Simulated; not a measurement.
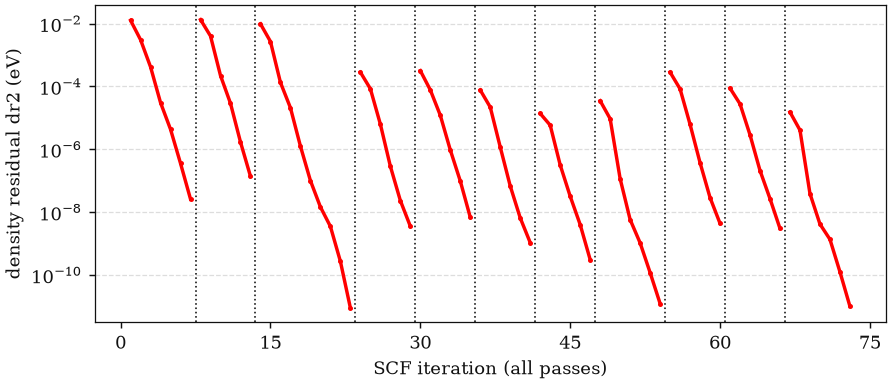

The plot shows the SCF iterations of a calculation: density residual dr2. Each stretch between dotted lines is the SCF of one geometry step of a relaxation. The starting density is a sum of atomic densities corrected by a trained network. Passes 8 and 11 re-solve the same geometry on a plane-wave basis chosen afresh for the new cell.

SnO (4 atoms in the cell), run with an electronic-structure code.

```
crystal:
  lattice:
    - [5.9049710564, 0.0, 0.0]
    - [0.0, 3.3060265861, 0.0]
    - [0.0, 0.0, 3.7859084703]
  atoms:
    - { symbol: Sn, position: [0.75, 0.0, 0.6118218523] }
    - { symbol: Sn, position: [0.25, 0.0, 0.3881781477] }
    - { symbol: O, position: [0.75, 0.5, 0.9379111623] }
    - { symbol: O, position: [0.25, 0.5, 0.0620888377] }
basis:
  ecutwfc: 420
  ecutrho_ratio: 2
kpoints:
  mp_grid: { grid: [8, 14, 12] }
hamiltonian:
  xc: pbe
scf:
  occupations: { method: gaussian, width: 0.1 }
  max_iter: 80
output:
  forces: true
  eigenvalues: true
  stress: true
relax:
  adjacent_minimum: "off"
  f_tol: 0.01
  max_steps: 80
  cell: { stress_tol: 0.05 }
```

Command:
```bash
dft run input.yaml --threads 1 --pin off --max-ram 2560MiB --backend cpu --events-out ev --progress --plain --runs-dir out
```

Q: How did this run end?

A: It converged, after 73 iterations in all. There are 11 passes, of 7, 6, 10, 6, 6, 6, 6, 7, 6, 6 and 7 iterations. In pass 3, the residual falls at every step. The relaxation met its thresholds.

Q: Is anything amiss with this input?

A: The input holds an odd setting (a density cutoff under four times that of the waves). The SCF closed; whether the result suffers isn't judged here.

Run time: the run behind this (4 atoms in its input) needed 3.8 min on one thread of Intel Xeon 6975P-C (Granite Rapids), with a peak memory of 0.74 GiB. The host was shared with other jobs. The program was a development build.
